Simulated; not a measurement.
# Run report: CdSe, Wannier-function calculation (part 2 of 2)

CdSe (P6₃/mmc, 4 atoms in the cell); maximally localised Wannier functions of r2SCAN bands, plane waves, PAW, no spin polarisation; cutoff 500 eV, 6×6×4 k-mesh, Fermi–Dirac smearing of 0.02 eV. The structure was built on a prototype by a generator. The geometry comes from this level: r2SCAN. It belongs to a series of runs on one base structure; here: anion s p.

Geometry of the input (Å; fractional positions):
```
4.0194  0.0000  0.0000
-2.0097  3.4809  0.0000
0.0000  0.0000  6.6587
Cd 0.0000  0.0000  0.0000
Cd 0.0000  0.0000  0.5000
Se 0.3333  0.6667  0.2500
Se 0.6667  0.3333  0.7500
```

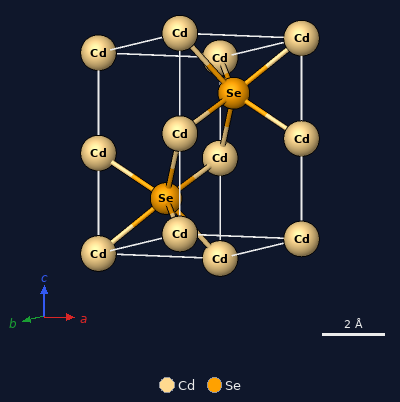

**Figure 1.** The input geometry (ball-and-stick view of the cell of the calculation, seen at an oblique angle). An atom can appear more than once, as a periodic image.

File rho_z.tsv
```
# z_ang	rho[e/angstrom^3]
# format = dft-planar-average/11
# lattice	4.019350437	0.000000000	0.000000000
# lattice	-2.009675218	3.480859585	0.000000000
# lattice	0.000000000	0.000000000	6.658729797
# sites	4
# site	48	0.000000000	0.000000000	0.000000000
# site	48	0.000000000	0.000000000	3.329364898
# site	34	-0.000000000	2.320573057	1.664682449
# site	34	2.009675218	1.160286528	4.994047347
0.000000	1.505576e0
0.133175	1.406856e0
0.266349	1.151889e0
0.399524	8.381250e-1
0.532698	5.627323e-1
0.665873	3.802905e-1
0.799048	2.933459e-1
0.932222	2.792291e-1
1.065397	3.293441e-1
1.198571	4.653560e-1
1.331746	7.267609e-1
1.464921	1.090973e0
1.598095	1.383013e0
1.731270	1.383013e0
1.864444	1.090973e0
1.997619	7.267609e-1
2.130794	4.653560e-1
2.263968	3.293441e-1
2.397143	2.792291e-1
2.530317	2.933459e-1
2.663492	3.802905e-1
2.796667	5.627323e-1
2.929841	8.381250e-1
3.063016	1.151889e0
3.196190	1.406856e0
3.329365	1.505576e0
3.462539	1.406856e0
3.595714	1.151889e0
3.728889	8.381250e-1
3.862063	5.627323e-1
3.995238	3.802905e-1
4.128412	2.933459e-1
4.261587	2.792291e-1
4.394762	3.293441e-1
4.527936	4.653560e-1
4.661111	7.267609e-1
4.794285	1.090973e0
4.927460	1.383013e0
5.060635	1.383013e0
5.193809	1.090973e0
5.326984	7.267609e-1
5.460158	4.653560e-1
5.593333	3.293441e-1
5.726508	2.792291e-1
5.859682	2.933459e-1
5.992857	3.802905e-1
6.126031	5.627323e-1
6.259206	8.381250e-1
6.392381	1.151889e0
6.525555	1.406856e0
```

File v_z.tsv
```
# z_ang	v_es[eV]	v_tot[eV]
# format = dft-planar-average/11
# xc	r2scan
# density_cutoff_ev	2000
# datasets	Cd=:simpson_from_first_knot:soft:shift=0	Se=:simpson_from_first_knot:soft:shift=0
# lattice	4.019350437	0.000000000	0.000000000
# lattice	-2.009675218	3.480859585	0.000000000
# lattice	0.000000000	0.000000000	6.658729797
# sites	4
# site	48	0.000000000	0.000000000	0.000000000
# site	48	0.000000000	0.000000000	3.329364898
# site	34	-0.000000000	2.320573057	1.664682449
# site	34	2.009675218	1.160286528	4.994047347
0.000000	6.319761e0	-4.649474e0
0.133175	6.461623e0	-4.507953e0
0.266349	6.846029e0	-4.058575e0
0.399524	7.379533e0	-3.327346e0
0.532698	7.968249e0	-2.523217e0
0.665873	8.474638e0	-1.758755e0
0.799048	8.696826e0	-1.393096e0
0.932222	8.696258e0	-1.353213e0
1.065397	8.669353e0	-1.561085e0
1.198571	8.681201e0	-1.711166e0
1.331746	8.742595e0	-1.927070e0
1.464921	8.808165e0	-1.946673e0
1.598095	8.846109e0	-2.052133e0
1.731270	8.846109e0	-2.052133e0
1.864444	8.808165e0	-1.946673e0
1.997619	8.742595e0	-1.927070e0
2.130794	8.681201e0	-1.711166e0
2.263968	8.669353e0	-1.561085e0
2.397143	8.696258e0	-1.353213e0
2.530317	8.696826e0	-1.393096e0
2.663492	8.474638e0	-1.758755e0
2.796667	7.968249e0	-2.523217e0
2.929841	7.379533e0	-3.327346e0
3.063016	6.846029e0	-4.058575e0
3.196190	6.461623e0	-4.507953e0
3.329365	6.319761e0	-4.649474e0
3.462539	6.461623e0	-4.507953e0
3.595714	6.846029e0	-4.058575e0
3.728889	7.379533e0	-3.327346e0
3.862063	7.968249e0	-2.523217e0
3.995238	8.474638e0	-1.758755e0
4.128412	8.696826e0	-1.393096e0
4.261587	8.696258e0	-1.353213e0
4.394762	8.669353e0	-1.561085e0
4.527936	8.681201e0	-1.711166e0
4.661111	8.742595e0	-1.927070e0
4.794285	8.808165e0	-1.946673e0
4.927460	8.846109e0	-2.052133e0
5.060635	8.846109e0	-2.052133e0
5.193809	8.808165e0	-1.946673e0
5.326984	8.742595e0	-1.927070e0
5.460158	8.681201e0	-1.711166e0
5.593333	8.669353e0	-1.561085e0
5.726508	8.696258e0	-1.353213e0
5.859682	8.696826e0	-1.393096e0
5.992857	8.474638e0	-1.758755e0
6.126031	7.968249e0	-2.523217e0
6.259206	7.379533e0	-3.327346e0
6.392381	6.846029e0	-4.058575e0
6.525555	6.461623e0	-4.507953e0
```

File wannier.spreads.toml
```
omega_i_ang2 = 18.177384901546077
omega_d_ang2 = 0.033821442175503105
omega_od_ang2 = 1.822306170098692
omega_total_ang2 = 20.033512513820273
least_projectability = 0.7380222905589574
b_vectors_match_mmn = true
n_iter = 32
converged = true
rejected_fitted_steps = 1

[[wannier]]
r = [2.517533238555294, 0.867074601377297, 5.132961271775657]
spread = 2.3745204237898605

[[wannier]]
r = [-0.000000045256203926484817, 1.7341492005465362, 1.803596493969719]
spread = 2.374520467185623

[[wannier]]
r = [2.0096753286747, 1.746710287860907, 5.132961608088897]
spread = 2.3745205527111253

[[wannier]]
r = [-0.5078578061580084, 2.613784885964869, 1.8035968993561415]
spread = 2.37452061793638

[[wannier]]
r = [0.5078578007943202, 2.6137848082302306, 1.803596994421305]
spread = 2.3745206720940377

[[wannier]]
r = [1.5018175928107846, 0.8670747817350294, 5.13296222118669]
spread = 2.3745208408064045

[[wannier]]
r = [2.009674725667614, 1.1602864437621705, 4.57005676028598]
spread = 2.893194445318546

[[wannier]]
r = [0.0000000496556650804636, 2.320573324855373, 1.240691880068901]
spread = 2.893194493978032

[[curvature_check]]
after_line_search = 12
omega_tilde_before_ang2 = 2.9225722921570787
krylov_steps = 44
lowest_ritz_value_ang2 = -1.9262214157931354
residual_ang2 = 9.734528877038163e-18
settled = true
first_negative_step = 3
curvature_along_ang2 = -1.238337805470649
angle_rad = 0.7236709157891257
omega_tilde_after_ang2 = 2.6239122964064827
outcome = "escaped"

[[curvature_check]]
after_line_search = 32
omega_tilde_before_ang2 = 1.8561276122741952
krylov_steps = 37
lowest_ritz_value_ang2 = 0.3053962868168618
residual_ang2 = 8.850892584963134e-10
settled = true
outcome = "no-negative-curvature"
```

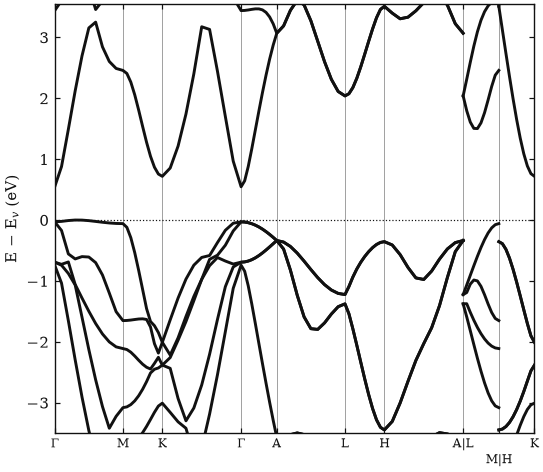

**Figure 2.** Band structure along Γ–M–K–Γ–A–L–H–A|L–M|H–K, with energies from the valence-band top. There is a gap of 0.55 eV on this path.

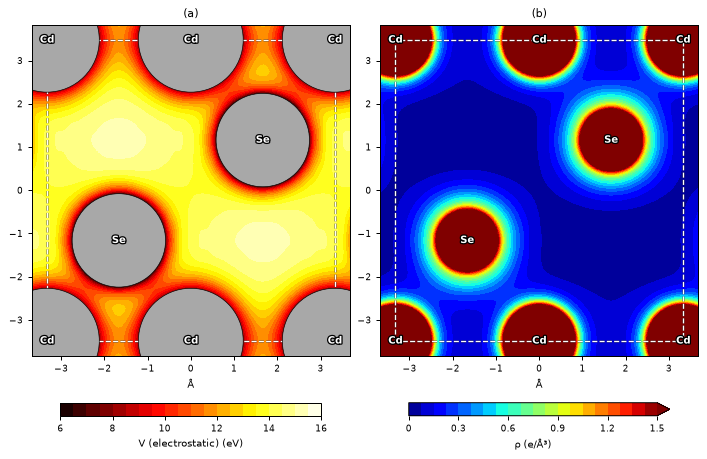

**Figure 3.** (a) electrostatic potential (local pseudopotential plus Hartree) felt by an electron; (b) valence pseudo-density on the (110) plane of the conventional cell. Grey discs, where drawn, cover atomic cores. Atoms in the plane: Cd and Se. Cd–Se (2.86 Å): ρ at the midpoint is about 0.25 e/Å³. Away from the nuclei the density in this plane falls to 0.02 e/Å³ at its lowest. Outside the cores the potential energy rises away from the atoms and is highest about 2.3 Å from the nearest atoms; outside the discs it spans about 9 eV, and its zero is arbitrary. In a PAW calculation such maps are meaningful between the atoms, not at the nuclei.

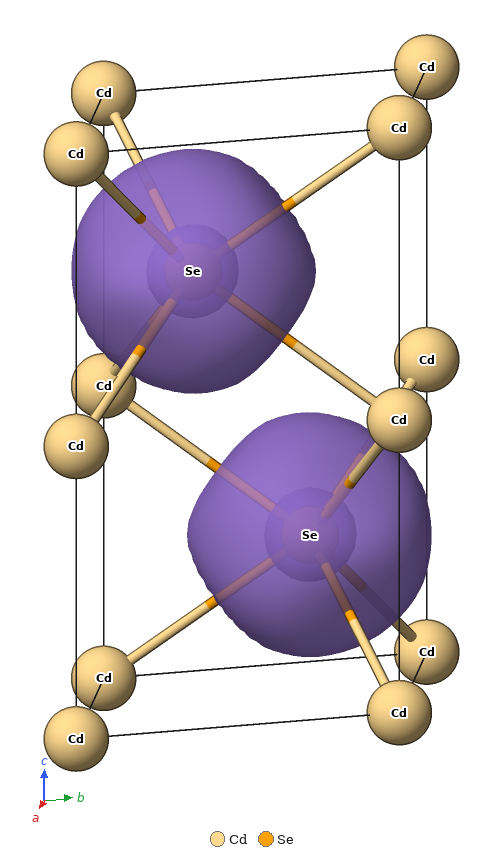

**Figure 4.** Isosurface of the electron localisation function at 0.6 (purple), seen at an oblique angle. Core shells and regions of very low density are left out. Sticks mark near contacts. The outline is the cell set on symmetry axes. Along the contacts the grid gives the following. Cd–Se (2.86 Å): the ELF peaks at about 0.80 in the valence shell of Se, 0.9 Å from its nucleus, and drops to about 0.10 between the two atoms.

The run behind this (4 atoms in its input) took 11 s on 4 threads of Arm Neoverse V1, with a peak memory of 0.69 GiB. Command: `dft run input.yaml --threads 4 --pin off --max-ram 3686MiB --backend cpu --events-out ev --progress --plain --runs-dir out`. The host was shared, and the program was a development build.
